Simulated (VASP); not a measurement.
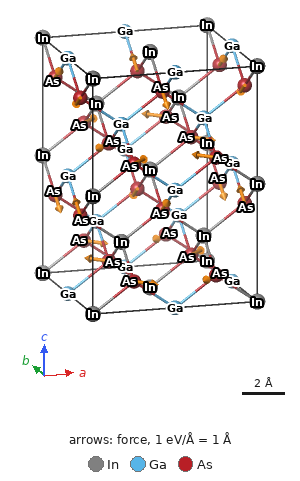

Starting geometry of solid InGaAs2 (a generated structure, set up in Ima2) with the computed forces as orange arrows. Style: ball-and-stick. Shown: the conventional cell (2 times the calculation's cell), slightly off an axis. Lengths and directions refer to the drawn axes.

The run lets cell and atoms move.

Theory: Kohn-Sham DFT of a periodic cell, PBEsol, VASP PAW PBE potentials, recommended (VASP 6.6.1).

The input:
```
SYSTEM = InGaAs2
PREC     = Accurate       ! precision mode
ENCUT    = 520            ! plane-wave cutoff, eV
EDIFF    = 1E-6           ! SCF threshold, eV
ISMEAR   = 0              ! smearing method
SIGMA    = 0.03           ! smearing width, eV
LREAL    = .False.        ! projectors in reciprocal space
LASPH    = .True.         ! aspherical terms in the spheres
NELM     = 100            ! most SCF steps
ALGO     = Fast           ! electronic algorithm
ISIF     = 3              ! what is computed and relaxed
LWAVE    = .False.        ! write WAVECAR
LCHARG   = .False.        ! write CHGCAR
GGA      = PS             ! functional
IBRION   = 2              ! ionic algorithm
NSW      = 40             ! ionic steps
EDIFFG   = -0.005         ! ionic threshold
```

Launched with:
```bash
cat potpaw_PBE.64/In_d/POTCAR potpaw_PBE.64/Ga_d/POTCAR potpaw_PBE.64/As/POTCAR > POTCAR
mpirun -np 1 vasp_std > vasp.out
```

Is this structure relaxed? If not, where do the atoms go?

Answer. It isn't relaxed: the largest force vector, on As atoms, is 1.36 eV/Å. The atoms end up moving mostly along the starting forces (cosine between the two patterns 0.99). Over 15 geometry steps the energy falls by 35.4 meV per atom. The largest force component goes from 1.4 to 0.0038 eV/Å. The pressure goes from 1.45 to 0.01 GPa. The largest moves relative to the cell, 0.12 Å, are those of As atoms. By element the largest moves are As 0.12 Å, In 0.01 Å. Ga stays in place. Cell: a 8.287 → 8.319 Å (+0.4 %), b 8.287 → 8.328 Å (+0.5 %), c 11.720 → 11.744 Å (+0.2 %). Volume +1.1 %. Some distances before and after: As–In 2.537 → 2.635 Å, As–Ga 2.537 → 2.443 Å, As–In 2.537 → 2.612 Å, As–Ga 2.537 → 2.482 Å. Among the angles between lasting bonds that change: In–As–In 109.5° → 105.0°, Ga–As–Ga 109.5° → 113.8°, As–In–As 109.5° → 106.2°. The space group stays Ima2 (No. 46). It ran on 1 thread of Intel(R) Xeon(R) 6975P-C (Granite Rapids) (shared host).

Time and hardware: the PBEsol cell relaxation behind this (16 atoms in its input) needed 2 h (wall time) on one MPI rank of Intel Xeon 6975P-C (Granite Rapids). The machine was shared, so the time is rough.
